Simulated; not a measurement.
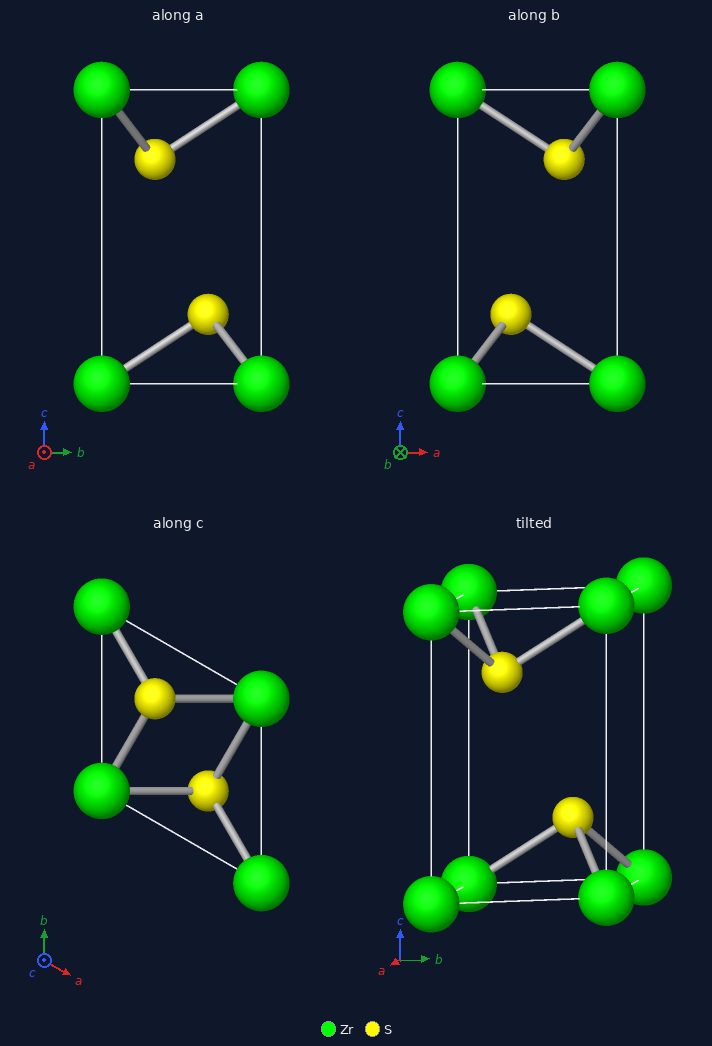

Drawn in the ball-and-stick manner and seen along the a axis, along the b axis, along the c axis and slightly off an axis. One conventional unit cell is outlined, and atoms on its boundary appear in each equivalent place.

Lattice parameters: a = 3.748 Å, b = 3.748 Å, c = 5.974 Å, α = 90.00°, β = 90.00°, γ = 120.00°.

Give the structure in the form of a table of Wyckoff sites, with free fractional coordinates to two decimals.

Answer. Space group P-3m1 (No. 164).
```tsv
atom	site	x	y	z
Zr	1a	0.00	0.00	0.00
S	2d	0.3333	0.6667	0.24
```

The structure was taken from a structure type filled with these elements by a generator (whether the compound takes this form wasn't checked). The cell was then strained or its atoms displaced on purpose. It was the input of a calculation with the program.

Cost: the PBE single point behind this (3 atoms in its input) took 2 s (wall time) on 2 threads of AMD EPYC 7R13 (Zen 3), with a peak memory of 0.59 GiB. The host was shared with other jobs. The program was a development build.
